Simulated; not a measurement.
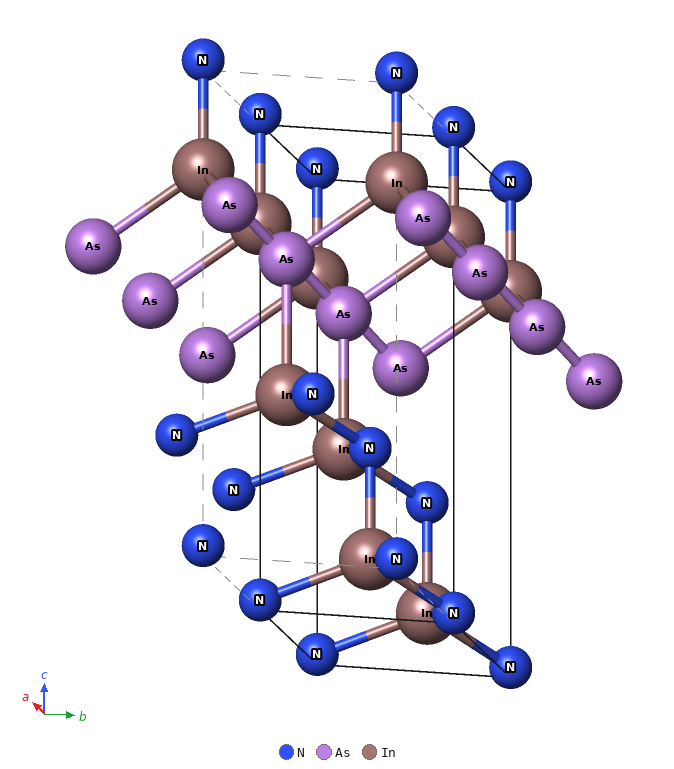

An orthographic ball-and-stick view of the structure, from a general direction. The conventional unit cell (solid box) is repeated to 2×1×1 cells. A few atoms beyond the faces are included.

In3AsN2, space group P3m1 (No. 156), a = 3.74 Å, b = 3.74 Å, c = 9.54 Å, α = 90.00°, β = 90.00°, γ = 120.00°.

The calculation used an electronic-structure code, DFT, HSE06, plane waves, PAW, with plane-wave cutoff 420 eV, a 6×6×2 sampling of the Brillouin zone, Fermi-Dirac smearing of 0.02 eV, no spin polarisation.

How large a gap does the method give, if there is one?

Answer. No gap: in this calculation bands cross the Fermi level.

What is the computed pressure?

Answer. The computed pressure is -0.6 GPa (stretched: it would shrink).

The structure was taken from a structure type filled with these elements by a generator (whether the compound takes this form wasn't checked). Earlier steps of the study, as a rule a relaxation of our own, may have changed the cell and positions, so they can lie some per cent off the listed ones. An electronic-structure calculation with the program was run on it.

The HSE06 single point behind this (6 atoms in its input) needed 85 s of wall time on 4 threads of Arm Neoverse N1, with a peak memory of 2.2 GiB. The command was `dft run input.yaml --threads 4 --pin off --max-ram 4608MiB --backend cpu --events-out ev --progress --plain --runs-dir out`. The host was shared, and the program was a development build.
